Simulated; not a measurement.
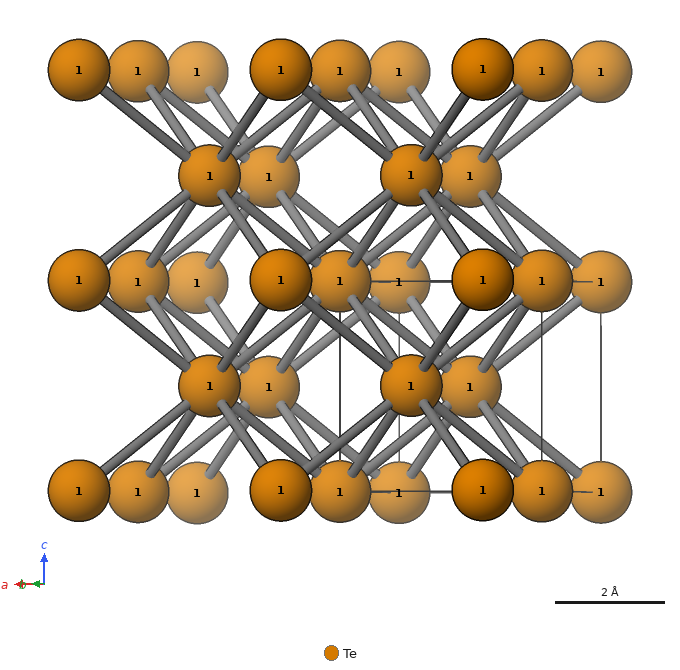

**Figure 1.** The structure as given in the input (ball-and-stick view of the cell 2 times as large as that of the calculation, set on its symmetry axes, repeated 2 × 2 × 2, seen at an oblique angle; atoms are numbered from 1 in the order of the input). An atom can appear more than once, as a periodic image.

## Run report: Te, geometry relaxation

- system: Te (Im-3m, 1 atom in the cell)
- method: DFT, LDA, PAW with the program's default frozen-core files, scalar-relativistic, no spin polarisation

The structure was built on a prototype by a generator; it need not be a known phase. It belongs to a series of runs on one base structure; here: cell relaxed at zero pressure. Figures and captions count atoms from 1; the log counts them from 0 in places.

Log:
```
Engine: dft, aarch64-unknown-linux-gnu
Pseudopotentials: kind: paw
Pseudopotential: Te, paw, valence charge 16, recommended cutoff 420 eV (normal), Te.paw
Functional definition: SPW92
  exchange = slater_x
  correlation = pw_c
Crystal: 1 atoms, lattice volume = 29.000 Å³
Basis set: ecut = 420 eV, 555 PW (Γ)
Bands: 12, of which v1, the nominal top of the filled ones, is band 8 counted from 1 (7 counted from 0)
Symmetry: 48 space group operations
Space group: Im-3m (ITA 229), of the structure as read, at distance tolerance 3.1e-5 Å
k-points: 120 of 3375
Non-local potential: Te, projectors of the file, l = 0: 2, l = 1: 2, l = 2: 2, l = 3: 2
PAW form: soft (Blöchl's): semilocal exchange-correlation on the pseudo side does not see the compensation charge
PAW frozen core: Te, regenerated for the run's functional, and the local potential with it (the file was generated under x = pbe(κ = 0.804, μ = 0.2195149727645171), c = pbe(β = 0.06672455060314922))
PAW one-centre angular grid: Te, 590 points (default); XC on 64 Gauss nodes
Initial density: superposition of atomic densities (neutral atoms: chi_scale 0, normalization atom), corrected by the library's trained network
Initial wavefunctions: pseudopotential atomic-orbital guess
Functional: x = slater, c = lda
SCF iter   1: F=—  HF=-6826.941782 eV  |F-HF|=—  |Δ(HF+E_count)|=         —  Δρ=4.98e-3  dr2=3.54e-3  ethr=1.77e-3  ⟨swp⟩=5.2  Hψ=8703  notcnv=0
preconditioner: auto → Kerker (q_TF=auto, 2.471 Å⁻¹)  [metal: Δε(μ)=0.006 eV  Ē_g=12.406 eV  σ=0.100 eV  W_gap=0.01  n_scr=12 (ndim 8)  ℏωp=16.9 eV  f_vac=0.000  D(μ)=1.04/eV (n_scr^D=12)]
SCF iter   2: F=—  HF=-6826.940145 eV  |F-HF|=—  |Δ(HF+E_count)|=   1.64e-3  Δρ=2.68e-3  dr2=1.10e-3  ethr=2.22e-5  ⟨swp⟩=1.8  Hψ=2548  notcnv=0
SCF iter   3: F=—  HF=-6826.939696 eV  |F-HF|=—  |Δ(HF+E_count)|=   4.49e-4  Δρ=4.87e-4  dr2=1.08e-4  ethr=6.87e-6  ⟨swp⟩=2.0  Hψ=2368  notcnv=0
SCF iter   4: F=—  HF=-6826.939665 eV  |F-HF|=—  |Δ(HF+E_count)|=   3.18e-5  Δρ=3.46e-4  dr2=5.60e-5  ethr=6.76e-7  ⟨swp⟩=1.0  Hψ=1441  notcnv=0
SCF iter   5: F=—  HF=-6826.939642 eV  |F-HF|=—  |Δ(HF+E_count)|=   2.27e-5  Δρ=1.49e-4  dr2=9.10e-6  ethr=3.50e-7  ⟨swp⟩=2.0  Hψ=1756  notcnv=0
SCF iter   6: F=—  HF=-6826.939637 eV  |F-HF|=—  |Δ(HF+E_count)|=   4.87e-6  Δρ=4.09e-5  dr2=7.60e-7  ethr=5.69e-8  ⟨swp⟩=2.3  Hψ=2236  notcnv=0
SCF iter   7: F=-6826.939637 eV  HF=-6826.939637 eV  |F-HF|=7.37e-9  |Δ(HF+E_count)|=   4.64e-7  Δρ=4.37e-6  dr2=6.94e-9  ethr=6.25e-10  ⟨swp⟩=6.6  Hψ=8618  notcnv=0
SCF 1 converged in 7 iterations: F = -6826.939637 eV  dr2 = 6.94e-9
  greatest PAW one-centre occupation: 0.999 electrons in one spin orbital (limit 2), on the Te atom at site 0 (counted from 0), in its partial waves of l = 2
relax step   1: F+E_penalty+E_count = -6826.93963667 eV  Δ(F+E_penalty+E_count) = +0.000e0 eV  max|allowed force component| = 0.000e0 eV/Å  Δτ_max = 0.0000 Å  P = -4.579 GPa  Ω = 29.000 Å³  (7 SCF iters, dr2 threshold 1.00e-7 eV, accepted)
Crystal: 1 atoms, lattice volume = 26.167 Å³
Basis set: ecut = 420 eV, 531 PW (Γ)
Initial density: handed on by an earlier stage of this run
Initial wavefunctions: those handed on with the density
iter 1 solved again at ethr=4.32e-6 eV; its pass at ethr=3.10e-3 eV (dr2=6.92e-4 eV) is discarded
SCF iter   1: F=—  HF=-6826.974442 eV  |F-HF|=—  |Δ(HF+E_count)|=         —  Δρ=1.62e-3  dr2=6.43e-4  ethr=4.32e-6  ⟨swp⟩=2.2  Hψ=12683  notcnv=0
preconditioner: auto → Kerker (q_TF=auto, 2.514 Å⁻¹)  [metal: Δε(μ)=0.028 eV  Ē_g=12.959 eV  σ=0.100 eV  W_gap=0.07  n_scr=12 (ndim 8)  ℏωp=17.8 eV  f_vac=0.000  D(μ)=0.96/eV (n_scr^D=12)]
SCF iter   2: F=—  HF=-6826.974354 eV  |F-HF|=—  |Δ(HF+E_count)|=   8.83e-5  Δρ=1.08e-3  dr2=2.97e-4  ethr=4.02e-6  ⟨swp⟩=1.0  Hψ=1440  notcnv=0
SCF iter   3: F=—  HF=-6826.974292 eV  |F-HF|=—  |Δ(HF+E_count)|=   6.16e-5  Δρ=1.42e-4  dr2=4.78e-6  ethr=1.86e-6  ⟨swp⟩=1.2  Hψ=1468  notcnv=0
SCF iter   4: F=—  HF=-6826.974292 eV  |F-HF|=—  |Δ(HF+E_count)|=   6.74e-8  Δρ=4.88e-5  dr2=2.68e-7  ethr=2.99e-8  ⟨swp⟩=2.1  Hψ=1883  notcnv=0
SCF iter   5: F=-6826.974292 eV  HF=-6826.974292 eV  |F-HF|=2.30e-9  |Δ(HF+E_count)|=   2.79e-8  Δρ=3.58e-6  dr2=4.00e-9  ethr=6.25e-10  ⟨swp⟩=8.0  Hψ=7922  notcnv=0
SCF 2 converged in 5 iterations: F = -6826.974292 eV  dr2 = 4.00e-9
relax step   2: F+E_penalty+E_count = -6826.97429217 eV  Δ(F+E_penalty+E_count) = -3.466e-2 eV  max|allowed force component| = 0.000e0 eV/Å  Δτ_max = 0.0000 Å  P = +1.354 GPa  Ω = 26.167 Å³  energy of the carried Pulay correction = +8.299e-4 eV  (5 SCF iters, dr2 threshold 1.00e-7 eV, accepted)
Crystal: 1 atoms, lattice volume = 26.763 Å³
iter 1 solved again at ethr=3.24e-7 eV; its pass at ethr=3.10e-3 eV (dr2=5.18e-5 eV) is discarded
SCF iter   1: F=—  HF=-6826.976175 eV  |F-HF|=—  |Δ(HF+E_count)|=         —  Δρ=3.77e-4  dr2=3.57e-5  ethr=3.24e-7  ⟨swp⟩=2.4  Hψ=12732  notcnv=0
preconditioner: auto → Kerker (q_TF=auto, 2.504 Å⁻¹)  [metal: Δε(μ)=0.022 eV  Ē_g=12.825 eV  σ=0.100 eV  W_gap=0.05  n_scr=12 (ndim 8)  ℏωp=17.6 eV  f_vac=0.000  D(μ)=0.98/eV (n_scr^D=12)]
SCF iter   2: F=—  HF=-6826.976171 eV  |F-HF|=—  |Δ(HF+E_count)|=   4.37e-6  Δρ=2.53e-4  dr2=1.67e-5  ethr=2.23e-7  ⟨swp⟩=1.0  Hψ=1440  notcnv=0
SCF iter   3: F=—  HF=-6826.976168 eV  |F-HF|=—  |Δ(HF+E_count)|=   3.00e-6  Δρ=3.33e-5  dr2=2.78e-7  ethr=1.04e-7  ⟨swp⟩=1.1  Hψ=1446  notcnv=0
SCF iter   4: F=-6826.976168 eV  HF=-6826.976168 eV  |F-HF|=2.59e-9  |Δ(HF+E_count)|=   4.37e-8  Δρ=1.20e-5  dr2=1.55e-8  ethr=6.25e-10  ⟨swp⟩=8.3  Hψ=7954  notcnv=0
SCF 3 converged in 4 iterations: F = -6826.976168 eV  dr2 = 1.55e-8
relax step   3: F+E_penalty+E_count = -6826.97616765 eV  Δ(F+E_penalty+E_count) = -1.875e-3 eV  max|allowed force component| = 0.000e0 eV/Å  Δτ_max = 0.0000 Å  P = -0.213 GPa  Ω = 26.763 Å³  energy of the carried Pulay correction = +6.430e-4 eV  (4 SCF iters, dr2 threshold 1.00e-7 eV, accepted)
Crystal: 1 atoms, lattice volume = 26.681 Å³
iter 1 solved again at ethr=1.07e-8 eV; its pass at ethr=3.10e-3 eV (dr2=1.71e-6 eV) is discarded
SCF iter   1: F=—  HF=-6826.976250 eV  |F-HF|=—  |Δ(HF+E_count)|=         —  Δρ=5.50e-5  dr2=6.40e-7  ethr=1.07e-8  ⟨swp⟩=3.0  Hψ=11837  notcnv=0
preconditioner: auto → Kerker (q_TF=auto, 2.505 Å⁻¹)  [metal: Δε(μ)=0.023 eV  Ē_g=12.844 eV  σ=0.100 eV  W_gap=0.06  n_scr=12 (ndim 8)  ℏωp=17.6 eV  f_vac=0.000  D(μ)=0.98/eV (n_scr^D=12)]
SCF iter   2: F=—  HF=-6826.976250 eV  |F-HF|=—  |Δ(HF+E_count)|=   9.86e-8  Δρ=3.63e-5  dr2=2.91e-7  ethr=4.00e-9  ⟨swp⟩=1.0  Hψ=1440  notcnv=0
SCF iter   3: F=-6826.976250 eV  HF=-6826.976250 eV  |F-HF|=2.04e-9  |Δ(HF+E_count)|=   6.19e-8  Δρ=5.35e-6  dr2=7.25e-9  ethr=6.25e-10  ⟨swp⟩=6.9  Hψ=7848  notcnv=0
SCF 4 converged in 3 iterations: F = -6826.976250 eV  dr2 = 7.25e-9
relax step   4: F+E_penalty+E_count = -6826.97624997 eV  Δ(F+E_penalty+E_count) = -8.231e-5 eV  max|allowed force component| = 0.000e0 eV/Å  Δτ_max = 0.0000 Å  P = -0.008 GPa  Ω = 26.681 Å³  energy of the carried Pulay correction = +6.685e-4 eV  (3 SCF iters, dr2 threshold 1.00e-7 eV, accepted)
Initial wavefunctions: pseudopotential atomic-orbital guess (no wavefunctions were taken with the density)
iter 1 solved again at ethr=4.08e-7 eV; its pass at ethr=3.10e-3 eV (dr2=6.54e-5 eV) is discarded
SCF iter   1: F=—  HF=-6826.975633 eV  |F-HF|=—  |Δ(HF+E_count)|=         —  Δρ=1.01e-4  dr2=4.17e-7  ethr=4.08e-7  ⟨swp⟩=2.9  Hψ=12221  notcnv=0
SCF iter   2: F=—  HF=-6826.975633 eV  |F-HF|=—  |Δ(HF+E_count)|=   6.90e-9  Δρ=5.06e-5  dr2=1.02e-7  ethr=2.61e-9  ⟨swp⟩=2.0  Hψ=2327  notcnv=0
SCF iter   3: F=—  HF=-6826.975633 eV  |F-HF|=—  |Δ(HF+E_count)|=   1.05e-8  Δρ=1.06e-5  dr2=9.34e-9  ethr=6.37e-10  ⟨swp⟩=2.0  Hψ=2047  notcnv=0
SCF iter   4: F=—  HF=-6826.975633 eV  |F-HF|=—  |Δ(HF+E_count)|=  8.79e-10  Δρ=8.57e-7  dr2=1.26e-10  ethr=5.84e-11  ⟨swp⟩=2.2  Hψ=1778  notcnv=0
SCF iter   5: F=-6826.975633 eV  HF=-6826.975633 eV  |F-HF|=9.09e-13  |Δ(HF+E_count)|=  3.09e-11  Δρ=1.36e-7  dr2=1.15e-12  ethr=1.00e-12  ⟨swp⟩=6.2  Hψ=6056  notcnv=0
SCF 5 converged in 5 iterations: F = -6826.975633 eV  dr2 = 1.15e-12
relax step   5: F+E_penalty+E_count = -6826.97563320 eV  Δ(F+E_penalty+E_count) = +6.168e-4 eV  max|allowed force component| = 0.000e0 eV/Å  Δτ_max = 0.0000 Å  P = -0.018 GPa  Ω = 26.681 Å³  stress off target by 1.81e-2 GPa  SCF on the basis re-selected at this cell (its energy is not comparable with the rows above)  (5 SCF iters)
```

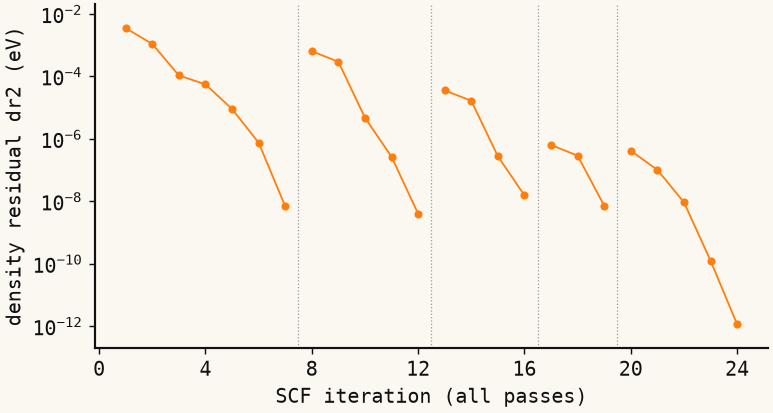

**Figure 2.** Convergence of the self-consistent field: density residual dr2 against the SCF iteration. The dotted lines part the SCF passes of the relaxation: geometry steps, rejected trials and re-solves on a re-selected basis. The 5 passes take 3 to 7 iterations each, 24 in all.

```
basis re-selected at this cell: Δ(F+E_penalty+E_count) = +6.168e-4 eV, ΔP = -0.010 GPa vs the last step (what re-selecting the basis moved, of the pressure what is left beyond the Pulay correction that the steps carried, after the strain that the cell walked since its last selection, with what the two solves' SCF thresholds leave and, on support functions, any second-order correction that the steps lacked; it is no measure of the basis error at this ecutwfc). This SCF's stress stands 1.81e-2 GPa from its target on what of the cell is left free (relax.cell.stress_tol is 5.00e-2 GPa) and its largest allowed force component is 0.00e0 eV/Å (relax.f_tol is 5.00e-3 eV/Å): within both
SCF converged after 5 iterations
Free energy (F): -6826.975633 eV
Harris-Foulkes:  -6826.975633 eV  (|F-HF|=9.09e-13)
Internal energy: -6826.944964 eV  (E = F + TS)
E sigma→0 (E₀):  -6826.960299 eV
Entropy (-TS):   -0.030669 eV (-30.669 meV/atom)
Fermi energy:    12.061697 eV
--- Per-component energies (eV) ---
  E_band       = -213.637729
  E_kinetic    = 182.406431
  E_local      = -974.986867  (includes V_loc(G=0)·N_el)
  E_nonlocal   = -305.043285
  E_hartree    = 685.713443
  E_xc         = -124.438277
  E_vxc        = -105.582147  (∫ρ·V_xc dr)
  E_paw        = -4509.595741  (= ΣΔE_a)
  E_vpaw       = -381.858585  (= ΣTr[D̂ρ^β])
  E_aug_tail   = -0.000178  (compensation charges beyond the density's cutoff)
  E_ewald      = -1781.679151
  E_core_change = 0.678661  (= ΣΔE_core)
  E_smearing   = -0.030669  (= −TS)
  E_closure    = 0.000000  (closes the sum)
  Σ components = -6826.975633   (vs F -6826.975633, Δ=0.00e0)
--- Forces (eV/Å), atoms counted from 1 ---
  atom   1  Te    -0.00000000     0.00000000     0.00000000
  max |Σ_I F_I| component: 3.86e-31 eV/Å
--- Stress (GPa, compression-positive) ---
       -0.018088      -0.000000       0.000000
        0.000000      -0.018088       0.000000
        0.000000       0.000000      -0.018088
  P = ⅓ Tr σ = -0.0181 GPa (-0.181 kbar)
--- Band table (eV; the first three rows and the last of 120) ---
  k-point 0: bands = ["-25.1559", "-25.1559", "-25.1559", "-25.1229", "-25.1229", "-2.3981", "15.3090", "15.3090", "15.3090", "22.5189", "22.5189", "22.5189"]
  k-point 1: bands = ["-25.1563", "-25.1549", "-25.1533", "-25.1234", "-25.1231", "-2.3115", "14.6835", "15.0803", "15.2607", "21.8352", "21.8915", "22.9011"]
  k-point 2: bands = ["-25.1574", "-25.1522", "-25.1459", "-25.1248", "-25.1235", "-2.0534", "13.2226", "14.5210", "15.1215", "20.6706", "21.0155", "23.0559"]
  k-point 119: bands = ["-25.1557", "-25.1553", "-25.1012", "-25.1012", "-25.1011", "3.3410", "8.8234", "8.9242", "8.9242", "14.8383", "15.0739", "28.5770"]
--- Relaxed structure (4 steps of the walk, 4 accepted, 1 SCFs on fresh bases) ---
  F+E_penalty+E_count = -6826.97563320 eV   max|allowed force component| = 0.000e0 eV/Å   (the final SCF, on the basis selected at the relaxed cell)
  cell:  # Å, volume = 26.6807 Å³
    - [-1.8824012019641732, 1.8824012019641732, 1.8824012019641732]
    - [1.8824012019641732, -1.8824012019641732, 1.8824012019641732]
    - [1.8824012019641732, 1.8824012019641732, -1.8824012019641732]
  atoms:
    - { symbol: Te, position: [0.0, 0.0, 0.0] }
```

File rho_z.tsv:
```
# z_ang	rho[e/angstrom^3]
# format = dft-planar-average/11
# lattice	-1.882401202	1.882401202	1.882401202
# lattice	1.882401202	-1.882401202	1.882401202
# lattice	1.882401202	1.882401202	-1.882401202
# sites	1
# site	52	0.000000000	0.000000000	0.000000000
0.000000	1.502095e0
0.135851	1.436228e0
0.271701	1.255929e0
0.407552	1.007068e0
0.543402	7.475080e-1
0.679253	5.272038e-1
0.815104	3.727165e-1
0.950954	2.807054e-1
1.086805	2.278620e-1
1.222655	1.929637e-1
1.358506	1.684011e-1
1.494357	1.539436e-1
1.630207	1.492968e-1
1.766058	1.539436e-1
1.901908	1.684011e-1
2.037759	1.929637e-1
2.173610	2.278620e-1
2.309460	2.807054e-1
2.445311	3.727165e-1
2.581161	5.272038e-1
2.717012	7.475080e-1
2.852863	1.007068e0
2.988713	1.255929e0
3.124564	1.436228e0
```

File v_z.tsv:
```
# z_ang	v_es[eV]	v_tot[eV]
# format = dft-planar-average/11
# xc	lda
# density_cutoff_ev	1680
# datasets	Te=:simpson_from_first_knot:soft:shift=-2850044
# lattice	-1.882401202	1.882401202	1.882401202
# lattice	1.882401202	-1.882401202	1.882401202
# lattice	1.882401202	1.882401202	-1.882401202
# sites	1
# site	52	0.000000000	0.000000000	0.000000000
0.000000	1.175206e1	-8.652919e-1
0.135851	1.140020e1	-1.157342e0
0.271701	1.047191e1	-1.899767e0
0.407552	9.295440e0	-2.758555e0
0.543402	8.268407e0	-3.352052e0
0.679253	7.731246e0	-3.381751e0
0.815104	7.885573e0	-2.700864e0
0.950954	8.749112e0	-1.338320e0
1.086805	1.011134e1	4.678055e-1
1.222655	1.155307e1	2.280814e0
1.358506	1.262961e1	3.638199e0
1.494357	1.318806e1	4.371366e0
1.630207	1.335351e1	4.596042e0
1.766058	1.318806e1	4.371366e0
1.901908	1.262961e1	3.638199e0
2.037759	1.155307e1	2.280814e0
2.173610	1.011134e1	4.678055e-1
2.309460	8.749112e0	-1.338320e0
2.445311	7.885573e0	-2.700864e0
2.581161	7.731246e0	-3.381751e0
2.717012	8.268407e0	-3.352052e0
2.852863	9.295440e0	-2.758555e0
2.988713	1.047191e1	-1.899767e0
3.124564	1.140020e1	-1.157342e0
```

Trajectory as extended XYZ (Å, eV, eV/Å), 5 frames, from step=1 to step=5:
```
1
Lattice="-1.9354 1.9354 1.9354 1.9354 -1.9354 1.9354 1.9354 1.9354 -1.9354" Properties=species:S:1:pos:R:3:forces:R:3 step=1 energy=-6826.93964 pressure_GPa=-4.58
Te    0.0000    0.0000    0.0000    0.0000   0.0000   0.0000
1
Lattice="-1.8702 1.8702 1.8702 1.8702 -1.8702 1.8702 1.8702 1.8702 -1.8702" Properties=species:S:1:pos:R:3:forces:R:3 step=2 energy=-6826.97429 pressure_GPa=1.35
Te    0.0000    0.0000    0.0000    0.0000   0.0000   0.0000
1
Lattice="-1.8843 1.8843 1.8843 1.8843 -1.8843 1.8843 1.8843 1.8843 -1.8843" Properties=species:S:1:pos:R:3:forces:R:3 step=3 energy=-6826.97617 pressure_GPa=-0.21
Te    0.0000    0.0000    0.0000    0.0000   0.0000   0.0000
1
Lattice="-1.8824 1.8824 1.8824 1.8824 -1.8824 1.8824 1.8824 1.8824 -1.8824" Properties=species:S:1:pos:R:3:forces:R:3 step=4 energy=-6826.97625 pressure_GPa=-0.01
Te    0.0000    0.0000    0.0000    0.0000   0.0000   0.0000
1
Lattice="-1.8824 1.8824 1.8824 1.8824 -1.8824 1.8824 1.8824 1.8824 -1.8824" Properties=species:S:1:pos:R:3:forces:R:3 step=5 energy=-6826.97563 pressure_GPa=-0.02
Te    0.0000    0.0000    0.0000    0.0000   0.0000   0.0000
```

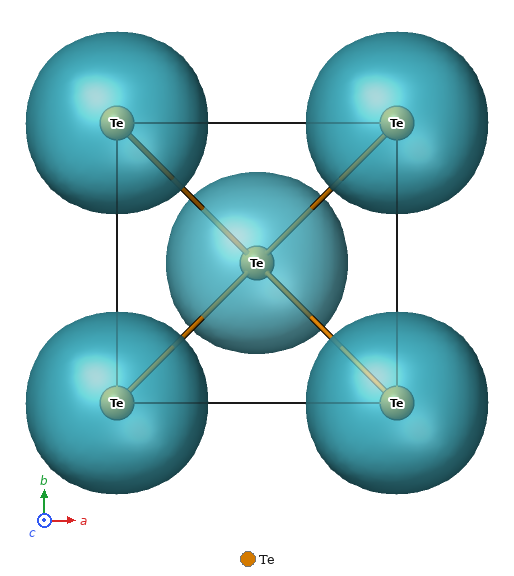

**Figure 3.** Isosurface of the valence pseudo-density at 0.3 e/Å³ (cyan), seen along the c axis. Sticks mark near contacts. The outline is the cell set on symmetry axes. At this value the density breaks into separate islands; it holds about 80 % of the electrons treated as valence. It is pinched off along the Te–Te (3.26 Å) contacts. On the grid the lowest density along these lines, outside the cores, is 0.2 e/Å³ (Te–Te, 3.26 Å). The fields are those of the smooth PAW valence density.

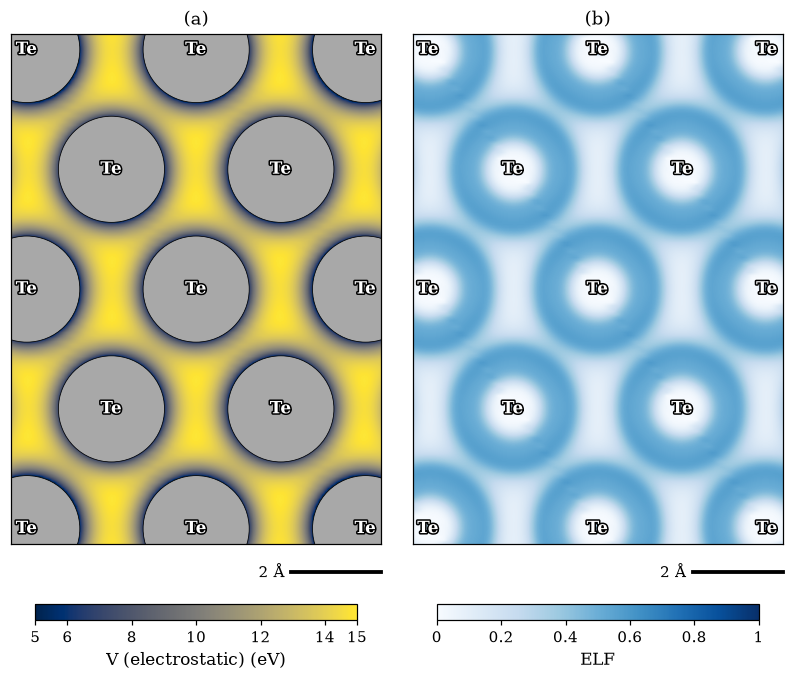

**Figure 4.** (a) electrostatic potential energy of an electron; (b) ELF on the (101̄) plane of the conventional cell. Grey discs, where drawn, cover atomic cores. Te–Te (3.26 Å): the ELF is about 0.40 at the midpoint. Outside the cores the potential energy rises away from the atoms and is highest about 2.0 Å from the nearest atoms; outside the discs it spans about 9 eV, and its zero is arbitrary.

The run was set up as follows.

Input:
```yaml
crystal:
  lattice:
    - [-1.9354383203, 1.9354383203, 1.9354383203]
    - [1.9354383203, -1.9354383203, 1.9354383203]
    - [1.9354383203, 1.9354383203, -1.9354383203]
  atoms:
    - { symbol: Te, position: [0.0, 0.0, 0.0] }
kpoints:
  mp_grid: { grid: [15, 15, 15] }
scf:
  occupations: { method: fermi_dirac, width: 0.1 }
hamiltonian:
  xc: lda
  pseudopotentials: { kind: paw }
output:
  forces: true
  stress: true
  write_density: true
  write_potential: true
  elf: true
  volumetric_format: npy
relax:
  f_tol: 0.005
  max_steps: 40
  cell: {}
```

Launch command:
```bash
dft run input.yaml --threads 1 --pin off --max-ram 2048MiB --backend cpu --events-out ev --progress --plain --runs-dir out
```

Summary:

- outcome: converged
- space group (tolerance 0.01 Å): Im-3m (229)
- electrons treated: 16
- free energy: −6826.9756 eV
- Fermi energy: 12.062 eV
- pressure: −0.02 GPa
- final volume: 26.68 Å³
- largest force (length of the vector) at the end: under 0.001 eV/Å
- final cell: a = 3.260 Å, b = 3.260 Å, c = 3.260 Å, α = 109.47°, β = 109.47°, γ = 109.47°
- hardware: 1 thread of Arm Neoverse V1, 112 GiB of memory available, shared host
- wall time: 11 s
- peak memory: 0.33 GiB
